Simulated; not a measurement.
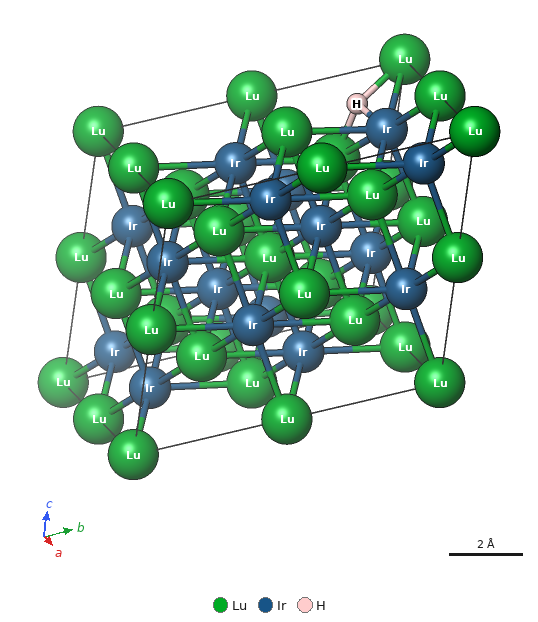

Figure 1. The starting structure (ball-and-stick view of the cell of the calculation, seen slightly off an axis). An atom can appear more than once, as a periodic image.

Run report: Lu₁₆Ir₁₆H, geometry relaxation (part 1 of 3)

Lu₁₆Ir₁₆H (defect cell, 33 atoms in the cell), computed with DFT PBEsol, scalar-relativistic, plane waves, PAW, no spin polarisation.

It belongs to a series of runs on one base structure; here: H_i, charge +0, atoms relaxed at the host's cell.

Log:
```
Engine: dft, x86_64-unknown-linux-gnu
Pseudopotentials: kind: paw
Pseudopotential: Lu, paw, valence charge 25, recommended cutoff 420 eV (normal), Lu.paw
Pseudopotential: Ir, paw, valence charge 17, recommended cutoff 420 eV (normal), Ir.paw
Pseudopotential: H, paw, valence charge 1, recommended cutoff 420 eV (normal), H.paw
Functional definition: PBEsol
  exchange = pbesol_x
  correlation = pbesol_c
Crystal: 33 atoms, lattice volume = 581.422 Å³
Basis set: ecut = 420 eV, 11311 PW (Γ), exchange–correlation on 128×128×128 points (8 copies of the dense FFT grid, shifted against one another)
Bands: 404, of which v1, the nominal top of the filled ones, is band 337 counted from 1 (336 counted from 0)
Symmetry: 1 space group operations
Space group: P1 (ITA 1), of the structure as read, at distance tolerance 8.3e-5 Å
k-points: 14 of 27 (time reversal used)
Non-local potential: Lu, projectors of the file, l = 0: 3, l = 1: 2, l = 2: 2, l = 3: 3
Non-local potential: Ir, projectors of the file, l = 0: 3, l = 1: 2, l = 2: 2, l = 3: 1
Non-local potential: H, projectors of the file, l = 0: 2, l = 1: 1
PAW form: soft (Blöchl's): semilocal exchange-correlation on the pseudo side does not see the compensation charge
PAW frozen core: Lu, regenerated for the run's functional, and the local potential with it (the file was generated under x = pbe(κ = 0.804, μ = 0.2195149727645171), c = pbe(β = 0.06672455060314922))
PAW frozen core: Ir, regenerated for the run's functional, and the local potential with it (the file was generated under x = pbe(κ = 0.804, μ = 0.2195149727645171), c = pbe(β = 0.06672455060314922))
PAW one-centre angular grid: Lu, 590 points (default); XC on 64 Gauss nodes
PAW one-centre angular grid: Ir, 590 points (default); XC on 64 Gauss nodes
PAW one-centre angular grid: H, 110 points (default); XC on 64 Gauss nodes
Initial density: superposition of atomic densities (neutral atoms: chi_scale 0, normalization atom), corrected by the library's trained network
Initial wavefunctions: pseudopotential atomic-orbital guess
Functional: x = pbesol(κ = 0.804, μ = 0.12345679012345678), c = pbesol(β = 0.046)
SCF iter   1: F=—  HF=-422611.044538 eV  |F-HF|=—  |Δ(HF+E_count)|=         —  Δρ=1.10e-2  dr2=1.21e0  ethr=1.77e-3  ⟨swp⟩=5.6  Hψ=24165  notcnv=0  defer=209
preconditioner: auto → Kerker (q_TF=auto, 2.796 Å⁻¹)  [metal: Δε(μ)=0.022 eV  Ē_g=10.977 eV  σ=0.050 eV  W_gap=0.24  n_scr=180 (ndim 8)  ℏωp=34.9 eV  f_vac=0.000  D(μ)=22.41/eV (n_scr^D=168)]
SCF iter   2: F=—  HF=-422610.890387 eV  |F-HF|=—  |Δ(HF+E_count)|=   1.54e-1  Δρ=5.73e-3  dr2=3.68e-1  ethr=1.80e-4  ⟨swp⟩=3.3  Hψ=11464  notcnv=0  defer=772
SCF iter   3: F=—  HF=-422610.856881 eV  |F-HF|=—  |Δ(HF+E_count)|=   3.35e-2  Δρ=1.86e-3  dr2=1.15e-2  ethr=5.46e-5  ⟨swp⟩=3.5  Hψ=8008  notcnv=0  defer=772
SCF iter   4: F=—  HF=-422610.840416 eV  |F-HF|=—  |Δ(HF+E_count)|=   1.65e-2  Δρ=1.11e-3  dr2=6.74e-3  ethr=1.71e-6  ⟨swp⟩=3.1  Hψ=13336  notcnv=0  defer=800
SCF iter   5: F=—  HF=-422610.838615 eV  |F-HF|=—  |Δ(HF+E_count)|=   1.80e-3  Δρ=6.33e-4  dr2=3.43e-3  ethr=1.00e-6  ⟨swp⟩=2.3  Hψ=11173  notcnv=0  defer=809
SCF iter   6: F=—  HF=-422610.838039 eV  |F-HF|=—  |Δ(HF+E_count)|=   5.76e-4  Δρ=2.06e-4  dr2=2.68e-4  ethr=5.10e-7  ⟨swp⟩=2.0  Hψ=8957  notcnv=0  defer=809
SCF iter   7: F=—  HF=-422610.838125 eV  |F-HF|=—  |Δ(HF+E_count)|=   8.55e-5  Δρ=1.30e-4  dr2=8.39e-5  ethr=3.98e-8  ⟨swp⟩=3.0  Hψ=13045  notcnv=0  defer=809
SCF iter   8: F=—  HF=-422610.838021 eV  |F-HF|=—  |Δ(HF+E_count)|=   1.04e-4  Δρ=3.71e-5  dr2=8.76e-6  ethr=3.34e-9  ⟨swp⟩=21.3  Hψ=92970  notcnv=0
SCF iter   9: F=-422610.838019 eV  HF=-422610.838019 eV  |F-HF|=7.12e-7  |Δ(HF+E_count)|=   1.32e-6  Δρ=7.80e-6  dr2=4.82e-7  ethr=1.30e-9  ⟨swp⟩=14.1  Hψ=65547  notcnv=0
SCF 1 converged in 9 iterations: F = -422610.838019 eV  dr2 = 4.82e-7
  greatest PAW one-centre occupation: 1.000 electrons in one spin orbital (limit 2), on the Ir atom at site 30 (counted from 0), in its partial waves of l = 0
relax step   1: F+E_penalty+E_count = -422610.83801854 eV  Δ(F+E_penalty+E_count) = +0.000e0 eV  max|allowed force component| = 2.339e0 eV/Å  Δτ_max = 0.0000 Å  (9 SCF iters, dr2 threshold 2.25e-5 eV, accepted)
Initial density: handed on by an earlier stage of this run
Initial wavefunctions: those handed on with the density
iter 1 solved again at ethr=8.45e-4 eV; its pass at ethr=3.10e-3 eV (dr2=5.69e0 eV) is discarded
SCF iter   1: F=—  HF=-422611.988146 eV  |F-HF|=—  |Δ(HF+E_count)|=         —  Δρ=1.73e-2  dr2=5.73e0  ethr=8.45e-4  ⟨swp⟩=1.7  Hψ=25695  notcnv=0  defer=483
preconditioner: auto → Kerker (q_TF=auto, 2.796 Å⁻¹)  [metal: Δε(μ)=0.017 eV  Ē_g=10.991 eV  σ=0.050 eV  W_gap=0.19  n_scr=180 (ndim 8)  ℏωp=34.9 eV  f_vac=0.000  D(μ)=16.22/eV (n_scr^D=112)]
SCF iter   2: F=—  HF=-422611.598711 eV  |F-HF|=—  |Δ(HF+E_count)|=   3.89e-1  Δρ=9.42e-3  dr2=2.46e0  ethr=8.45e-4  ⟨swp⟩=2.9  Hψ=5170  notcnv=0  defer=483
SCF iter   3: F=—  HF=-422611.446792 eV  |F-HF|=—  |Δ(HF+E_count)|=   1.52e-1  Δρ=6.84e-3  dr2=2.44e-1  ethr=3.66e-4  ⟨swp⟩=3.3  Hψ=9728  notcnv=0  defer=731
SCF iter   4: F=—  HF=-422611.425671 eV  |F-HF|=—  |Δ(HF+E_count)|=   2.11e-2  Δρ=2.39e-3  dr2=1.12e-1  ethr=3.62e-5  ⟨swp⟩=2.9  Hψ=13154  notcnv=0  defer=815
SCF iter   5: F=—  HF=-422611.425061 eV  |F-HF|=—  |Δ(HF+E_count)|=   6.10e-4  Δρ=2.17e-3  dr2=6.03e-2  ethr=1.67e-5  ⟨swp⟩=3.1  Hψ=10067  notcnv=0  defer=815
SCF iter   6: F=—  HF=-422611.412722 eV  |F-HF|=—  |Δ(HF+E_count)|=   1.23e-2  Δρ=1.05e-3  dr2=1.59e-2  ethr=8.96e-6  ⟨swp⟩=2.4  Hψ=9784  notcnv=0  defer=815
SCF iter   7: F=—  HF=-422611.411713 eV  |F-HF|=—  |Δ(HF+E_count)|=   1.01e-3  Δρ=3.21e-4  dr2=1.23e-3  ethr=2.36e-6  ⟨swp⟩=2.1  Hψ=8647  notcnv=0  defer=815
SCF iter   8: F=—  HF=-422611.411550 eV  |F-HF|=—  |Δ(HF+E_count)|=   1.63e-4  Δρ=1.30e-4  dr2=1.38e-4  ethr=1.82e-7  ⟨swp⟩=3.0  Hψ=10256  notcnv=0  defer=815
SCF iter   9: F=-422611.411463 eV  HF=-422611.411553 eV  |F-HF|=8.98e-5  |Δ(HF+E_count)|=   2.41e-6  Δρ=7.80e-5  dr2=3.95e-5  ethr=1.49e-8  ⟨swp⟩=22.8  Hψ=94954  notcnv=0
SCF 2 converged in 9 iterations: F = -422611.411463 eV  dr2 = 3.95e-5
  greatest PAW one-centre occupation: 1.000 electrons in one spin orbital (limit 2), on the Ir atom at site 17 (counted from 0), in its partial waves of l = 0
relax step   2: F+E_penalty+E_count = -422611.41146279 eV  Δ(F+E_penalty+E_count) = -5.734e-1 eV  max|allowed force component| = 9.486e-1 eV/Å  Δτ_max = 0.1949 Å  (9 SCF iters, dr2 threshold 1.00e-4 eV, accepted)
iter 1 solved again at ethr=2.47e-4 eV; its pass at ethr=3.10e-3 eV (dr2=1.66e0 eV) is discarded
SCF iter   1: F=—  HF=-422611.824886 eV  |F-HF|=—  |Δ(HF+E_count)|=         —  Δρ=9.64e-3  dr2=1.66e0  ethr=2.47e-4  ⟨swp⟩=2.0  Hψ=20889  notcnv=0  defer=822
preconditioner: auto → Kerker (q_TF=auto, 2.796 Å⁻¹)  [metal: Δε(μ)=0.003 eV  Ē_g=10.992 eV  σ=0.050 eV  W_gap=0.04  n_scr=180 (ndim 8)  ℏωp=34.9 eV  f_vac=0.000  D(μ)=21.26/eV (n_scr^D=168)]
SCF iter   2: F=—  HF=-422611.715569 eV  |F-HF|=—  |Δ(HF+E_count)|=   1.09e-1  Δρ=5.26e-3  dr2=6.73e-1  ethr=2.47e-4  ⟨swp⟩=3.3  Hψ=4930  notcnv=0  defer=822
SCF iter   3: F=—  HF=-422611.689829 eV  |F-HF|=—  |Δ(HF+E_count)|=   2.57e-2  Δρ=4.01e-3  dr2=1.03e-1  ethr=1.00e-4  ⟨swp⟩=4.1  Hψ=8667  notcnv=0  defer=822
SCF iter   4: F=—  HF=-422611.681486 eV  |F-HF|=—  |Δ(HF+E_count)|=   8.34e-3  Δρ=1.30e-3  dr2=3.30e-2  ethr=1.52e-5  ⟨swp⟩=2.9  Hψ=9498  notcnv=0  defer=822
SCF iter   5: F=—  HF=-422611.682468 eV  |F-HF|=—  |Δ(HF+E_count)|=   9.81e-4  Δρ=9.89e-4  dr2=1.87e-2  ethr=4.90e-6  ⟨swp⟩=2.4  Hψ=9586  notcnv=0  defer=829
SCF iter   6: F=—  HF=-422611.680739 eV  |F-HF|=—  |Δ(HF+E_count)|=   1.73e-3  Δρ=6.58e-4  dr2=8.39e-3  ethr=2.79e-6  ⟨swp⟩=2.0  Hψ=6575  notcnv=0  defer=829
SCF iter   7: F=—  HF=-422611.680358 eV  |F-HF|=—  |Δ(HF+E_count)|=   3.81e-4  Δρ=2.16e-4  dr2=7.66e-4  ethr=1.25e-6  ⟨swp⟩=1.9  Hψ=8119  notcnv=0  defer=829
SCF iter   8: F=—  HF=-422611.680313 eV  |F-HF|=—  |Δ(HF+E_count)|=   4.50e-5  Δρ=1.18e-4  dr2=1.13e-4  ethr=1.14e-7  ⟨swp⟩=2.4  Hψ=9556  notcnv=0  defer=829
SCF iter   9: F=-422611.680278 eV  HF=-422611.680296 eV  |F-HF|=1.78e-5  |Δ(HF+E_count)|=   1.69e-5  Δρ=4.42e-5  dr2=1.30e-5  ethr=8.36e-9  ⟨swp⟩=23.1  Hψ=90285  notcnv=0
SCF 3 converged in 9 iterations: F = -422611.680278 eV  dr2 = 1.30e-5
  greatest PAW one-centre occupation: 1.000 electrons in one spin orbital (limit 2), on the Ir atom at site 16 (counted from 0), in its partial waves of l = 0
relax step   3: F+E_penalty+E_count = -422611.68027807 eV  Δ(F+E_penalty+E_count) = -2.688e-1 eV  max|allowed force component| = 6.344e-1 eV/Å  Δτ_max = 0.1982 Å  (9 SCF iters, dr2 threshold 5.62e-5 eV, accepted)
SCF iter   1: F=—  HF=-422611.846840 eV  |F-HF|=—  |Δ(HF+E_count)|=         —  Δρ=4.47e-3  dr2=1.60e-1  ethr=2.20e-3  ⟨swp⟩=5.6  Hψ=10741  notcnv=0  defer=768
preconditioner: auto → Kerker (q_TF=auto, 2.796 Å⁻¹)  [metal: Δε(μ)=0.009 eV  Ē_g=10.992 eV  σ=0.050 eV  W_gap=0.10  n_scr=180 (ndim 8)  ℏωp=34.9 eV  f_vac=0.000  D(μ)=31.44/eV (n_scr^D=306)]
SCF iter   2: F=—  HF=-422611.825305 eV  |F-HF|=—  |Δ(HF+E_count)|=   2.15e-2  Δρ=2.46e-3  dr2=5.38e-2  ethr=2.38e-5  ⟨swp⟩=2.4  Hψ=9667  notcnv=0  defer=816
SCF iter   3: F=—  HF=-422611.820449 eV  |F-HF|=—  |Δ(HF+E_count)|=   4.86e-3  Δρ=8.83e-4  dr2=3.80e-3  ethr=8.00e-6  ⟨swp⟩=2.5  Hψ=10193  notcnv=0  defer=816
SCF iter   4: F=—  HF=-422611.820573 eV  |F-HF|=—  |Δ(HF+E_count)|=   1.24e-4  Δρ=5.57e-4  dr2=1.86e-3  ethr=5.64e-7  ⟨swp⟩=3.1  Hψ=13095  notcnv=0  defer=816
SCF iter   5: F=—  HF=-422611.819095 eV  |F-HF|=—  |Δ(HF+E_count)|=   1.48e-3  Δρ=1.46e-4  dr2=3.77e-4  ethr=2.77e-7  ⟨swp⟩=3.9  Hψ=11413  notcnv=0  defer=816
SCF iter   6: F=—  HF=-422611.819032 eV  |F-HF|=—  |Δ(HF+E_count)|=   6.28e-5  Δρ=8.24e-5  dr2=9.43e-5  ethr=5.61e-8  ⟨swp⟩=3.0  Hψ=11910  notcnv=0  defer=816
SCF iter   7: F=-422611.819025 eV  HF=-422611.819031 eV  |F-HF|=5.66e-6  |Δ(HF+E_count)|=   1.22e-6  Δρ=2.31e-5  dr2=6.66e-6  ethr=9.83e-9  ⟨swp⟩=25.9  Hψ=97595  notcnv=0
SCF 4 converged in 7 iterations: F = -422611.819025 eV  dr2 = 6.66e-6
relax step   4: F+E_penalty+E_count = -422611.81902488 eV  Δ(F+E_penalty+E_count) = -1.387e-1 eV  max|allowed force component| = 3.397e-1 eV/Å  Δτ_max = 0.2000 Å  (7 SCF iters, dr2 threshold 6.62e-5 eV, accepted)
SCF iter   1: F=—  HF=-422611.883861 eV  |F-HF|=—  |Δ(HF+E_count)|=         —  Δρ=3.68e-3  dr2=1.06e-1  ethr=1.86e-4  ⟨swp⟩=6.2  Hψ=11164  notcnv=0  defer=818
preconditioner: auto → Kerker (q_TF=auto, 2.796 Å⁻¹)  [metal: Δε(μ)=0.016 eV  Ē_g=10.992 eV  σ=0.050 eV  W_gap=0.18  n_scr=180 (ndim 8)  ℏωp=34.9 eV  f_vac=0.000  D(μ)=30.92/eV (n_scr^D=282)]
SCF iter   2: F=—  HF=-422611.868898 eV  |F-HF|=—  |Δ(HF+E_count)|=   1.50e-2  Δρ=2.04e-3  dr2=3.88e-2  ethr=1.57e-5  ⟨swp⟩=2.0  Hψ=9231  notcnv=0  defer=818
SCF iter   3: F=—  HF=-422611.863632 eV  |F-HF|=—  |Δ(HF+E_count)|=   5.27e-3  Δρ=7.85e-4  dr2=2.67e-3  ethr=5.76e-6  ⟨swp⟩=2.5  Hψ=10028  notcnv=0  defer=818
SCF iter   4: F=—  HF=-422611.865806 eV  |F-HF|=—  |Δ(HF+E_count)|=   2.17e-3  Δρ=4.28e-4  dr2=1.17e-3  ethr=3.96e-7  ⟨swp⟩=3.2  Hψ=13073  notcnv=0  defer=818
SCF iter   5: F=—  HF=-422611.864857 eV  |F-HF|=—  |Δ(HF+E_count)|=   9.49e-4  Δρ=2.21e-4  dr2=3.96e-4  ethr=1.73e-7  ⟨swp⟩=4.0  Hψ=12518  notcnv=0  defer=818
SCF iter   6: F=—  HF=-422611.864798 eV  |F-HF|=—  |Δ(HF+E_count)|=   5.90e-5  Δρ=8.20e-5  dr2=7.41e-5  ethr=5.89e-8  ⟨swp⟩=3.0  Hψ=10481  notcnv=0  defer=818
SCF iter   7: F=-422611.864791 eV  HF=-422611.864796 eV  |F-HF|=5.23e-6  |Δ(HF+E_count)|=   2.03e-6  Δρ=2.69e-5  dr2=5.28e-6  ethr=4.91e-9  ⟨swp⟩=26.1  Hψ=96641  notcnv=0
SCF 5 converged in 7 iterations: F = -422611.864791 eV  dr2 = 5.28e-6
relax step   5: F+E_penalty+E_count = -422611.86479051 eV  Δ(F+E_penalty+E_count) = -4.577e-2 eV  max|allowed force component| = 1.738e-2 eV/Å  Δτ_max = 0.1793 Å  (7 SCF iters, dr2 threshold 3.31e-5 eV, accepted)
iter 1 solved again at ethr=7.85e-10 eV; its pass at ethr=3.10e-3 eV (dr2=5.29e-6 eV) is discarded
SCF iter   1: F=—  HF=-422611.864760 eV  |F-HF|=—  |Δ(HF+E_count)|=         —  Δρ=2.69e-5  dr2=5.28e-6  ethr=7.85e-10  ⟨swp⟩=1.1  Hψ=13134  notcnv=0
preconditioner: auto → Kerker (q_TF=auto, 2.796 Å⁻¹)  [metal: Δε(μ)=0.008 eV  Ē_g=10.989 eV  σ=0.050 eV  W_gap=0.09  n_scr=180 (ndim 8)  ℏωp=34.9 eV  f_vac=0.000  D(μ)=30.85/eV (n_scr^D=282)]
SCF iter   2: F=—  HF=-422611.864795 eV  |F-HF|=—  |Δ(HF+E_count)|=   3.58e-5  Δρ=1.79e-5  dr2=2.98e-6  ethr=7.85e-10  ⟨swp⟩=3.0  Hψ=10417  notcnv=0
SCF iter   3: F=—  HF=-422611.864795 eV  |F-HF|=—  |Δ(HF+E_count)|=   3.25e-7  Δρ=1.14e-5  dr2=1.62e-6  ethr=4.43e-10  ⟨swp⟩=3.4  Hψ=11023  notcnv=0
SCF iter   4: F=—  HF=-422611.864795 eV  |F-HF|=—  |Δ(HF+E_count)|=   3.50e-7  Δρ=3.28e-6  dr2=3.43e-7  ethr=2.41e-10  ⟨swp⟩=2.1  Hψ=9229  notcnv=0
iter 5 did not close the SCF: its close was put off for the readings that it lacked (scf_convergence_deferred on its scf_iter line)
SCF iter   5: F=-422611.864795 eV  HF=-422611.864795 eV  |F-HF|=2.64e-8  |Δ(HF+E_count)|=   3.18e-8  Δρ=1.54e-6  dr2=3.85e-8  ethr=5.09e-11  ⟨swp⟩=2.9  Hψ=11177  notcnv=0
SCF iter   6: F=-422611.864795 eV  HF=-422611.864795 eV  |F-HF|=8.03e-9  |Δ(HF+E_count)|=   3.84e-9  Δρ=8.73e-7  dr2=2.93e-9  ethr=5.72e-12  ⟨swp⟩=12.5  Hψ=58289  notcnv=0
SCF 6 converged in 6 iterations: F = -422611.864795 eV  dr2 = 2.93e-9
relax step   6: F+E_penalty+E_count = -422611.86479474 eV  Δ(F+E_penalty+E_count) = -4.225e-6 eV  max|allowed force component| = 1.761e-2 eV/Å  Δτ_max = 0.0000 Å  (6 SCF iters, accepted)
```

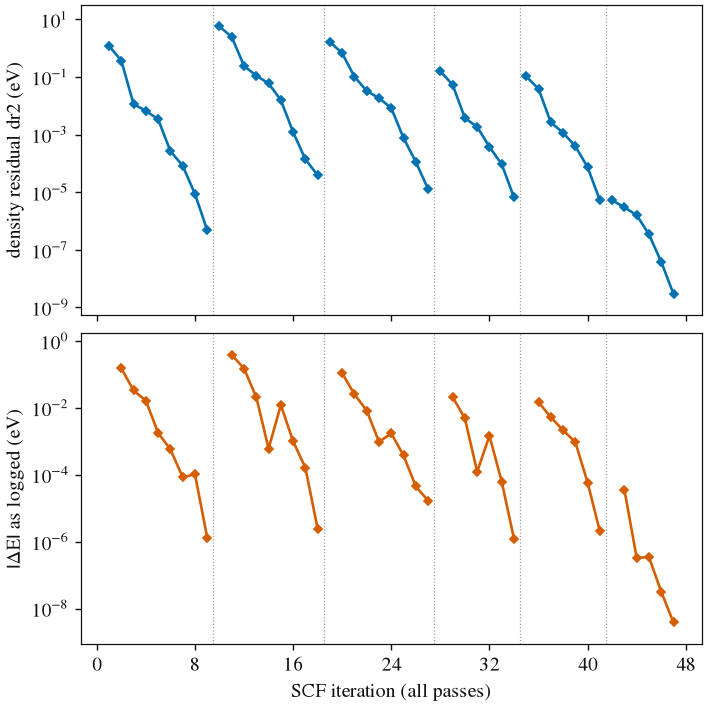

Figure 2. Convergence of the self-consistent field: density residual dr2 and size of the energy change against the SCF iteration. The dotted lines part the SCF passes of the relaxation: geometry steps, rejected trials and re-solves on a re-selected basis. The 6 passes take 6 to 9 iterations each, 47 in all.

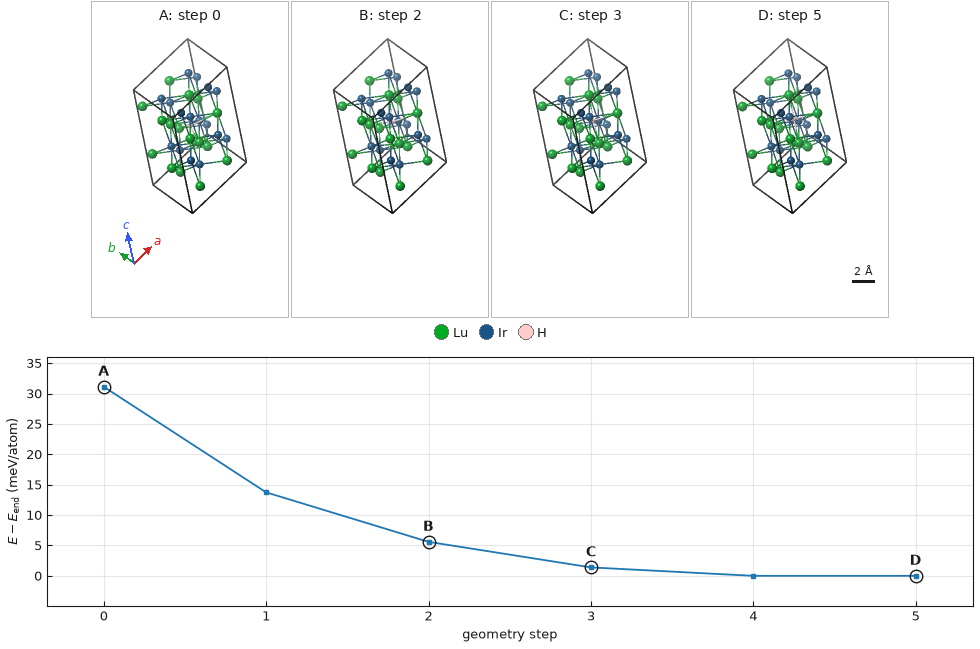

Figure 3. Frames of the relaxation (ball-and-stick view of the cell of the calculation (origin shifted), seen slightly off an axis) above the curves, on which the letters mark them (the first geometry is step 0 here and step 1 in the log).

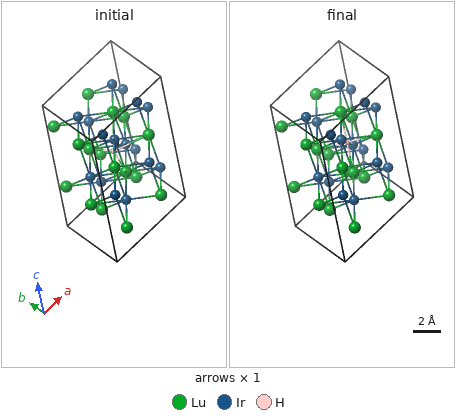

Figure 4. Before (left) and after (right) the relaxation, at one scale (ball-and-stick view of the cell of the calculation (origin shifted), seen slightly off an axis). The black arrows give the displacements, at true length. The largest move is that of H33, 0.77 Å. Largest moves by element: H 0.77 Å, Ir 0.14 Å, Lu 0.08 Å. The lattice vectors keep their values. Among the contacts that change: Lu8–H33 2.989 → 2.364 Å, Lu15–H33 2.937 → 2.364 Å, Lu6–H33 1.831 → 2.353 Å, Lu5–H33 1.911 → 2.354 Å. Among the angles that change: Ir17–H33–Ir31 126.4° → 179.5°, Lu5–H33–Lu6 127.2° → 90.3°, Lu5–H33–Lu15 149.8° → 179.7°. Over 5 geometry steps the energy falls by 31.1 meV per atom. The largest force component goes from 2.3 to 0.018 eV/Å. (Atoms are counted from 1 in the order of the input.)

```
SCF converged after 6 iterations
Free energy (F): -422611.864795 eV
Harris-Foulkes:  -422611.864795 eV  (|F-HF|=8.03e-9)
Internal energy: -422611.826233 eV  (E = F + TS)
E sigma→0 (E₀):  -422611.845514 eV
Entropy (-TS):   -0.038562 eV (-1.169 meV/atom)
Fermi energy:    20.751472 eV
--- Per-component energies (eV) ---
  E_band       = 572.054151
  E_kinetic    = 16786.788329
  E_local      = -113823.039106  (includes V_loc(G=0)·N_el)
  E_nonlocal   = 10548.349859
  E_hartree    = 47122.447975
  E_xc         = -7770.812603
  E_vxc        = -8972.168866  (∫ρ·V_xc dr)
  E_paw        = -261527.517479  (= ΣΔE_a)
  E_vpaw       = 1787.220322  (= ΣTr[D̂ρ^β])
  E_aug_tail   = 0.000397  (compensation charges beyond the density's cutoff)
  E_ewald      = -113971.362843
  E_core_change = 23.319239  (= ΣΔE_core)
  E_smearing   = -0.038562  (= −TS)
  E_closure    = 0.000000  (closes the sum)
  Σ components = -422611.864795   (vs F -422611.864795, Δ=0.00e0)
```

Timing: the PBEsol relaxation behind this (33 atoms in its input) needed 8 min (wall time) on 8 threads of Intel Xeon 6975P-C (Granite Rapids), with a peak memory of 8.6 GiB. Launch command: `dft run input.yaml --threads 8 --pin off --max-ram 14336MiB --backend cpu --events-out ev --progress --plain --runs-dir out`. The machine was shared with other jobs. The program was a development build.
